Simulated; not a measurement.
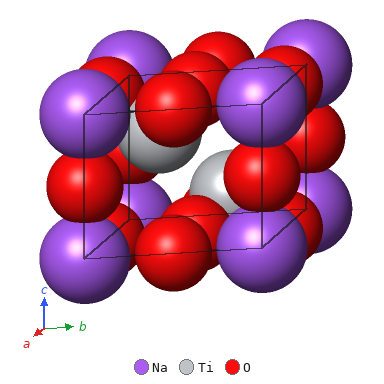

Drawn in the space-filling manner and seen slightly off an axis. Lines trace the edges of the conventional unit cell. Cell: a = 5.30 Å, b = 5.30 Å, c = 4.25 Å, α = 90.00°, β = 90.00°, γ = 120.00°.

It goes back to a random cell made by a generator, so it need not be a real form of the compound. Earlier steps of the study may have refined or changed the cell and positions. A calculation with the program used it as input.

Question: Caption:

Answer: Formula: NaTi2O4. The structure has P-3m1 (No. 164) symmetry and a primitive hexagonal lattice. Counting shared atoms by their share gives 1 Na, 2 Ti, 4 O, or 7 atoms. Each Na atom is coordinated by eight O at about 2.1 to 2.6 Å. Ti bonds to three O in a trigonal pyramidal arrangement at about 1.8 Å. O takes two kinds of site: 3e with two Na and two Ti in a distorted square planar arrangement (about 2.6 Å to Na, 1.8 Å to Ti); 1b with two Na in a linear arrangement at about 2.1 Å.

The calculation used an electronic-structure code, DFT PBE, scalar-relativistic, plane waves, PAW, with a cutoff energy of 420 eV, k-grid 12×12×10, Gaussian smearing of 0.1 eV, no spin polarisation.

Question: What is the band gap, if any?

Answer: No gap: in this calculation bands cross the Fermi level.

Question: How charged are the atoms, by the Bader scheme?

Answer: Na +0.85 e; Ti +1.93 e; O -1.33 to -1.12 e.

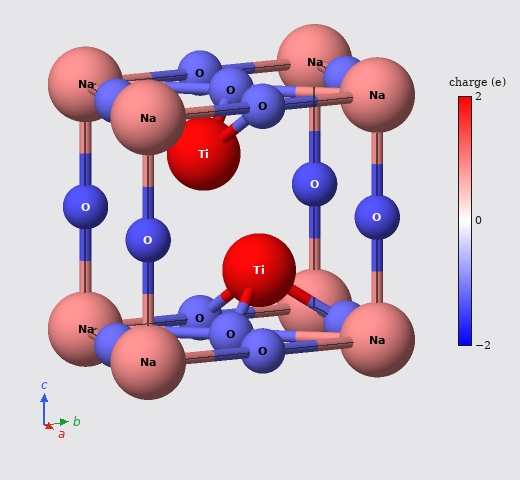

The atoms coloured by those charges. The run's cell of 7 atoms is drawn.

Question: Are forces and stress small enough to call this relaxed?

Answer: Yes. All forces vanish to within 0.01 eV/Å. The pressure is 0.0 GPa, close to zero.

The PBE single point behind this (7 atoms in its input) took 2.6 min on one thread of Arm Neoverse V2, with a peak memory of 1 GiB. Launch command: `dft run input.yaml --threads 1 --pin off --max-ram 2560MiB --backend cpu --events-out ev --progress --plain --runs-dir out`. The host was shared with other jobs. The program was a development build.
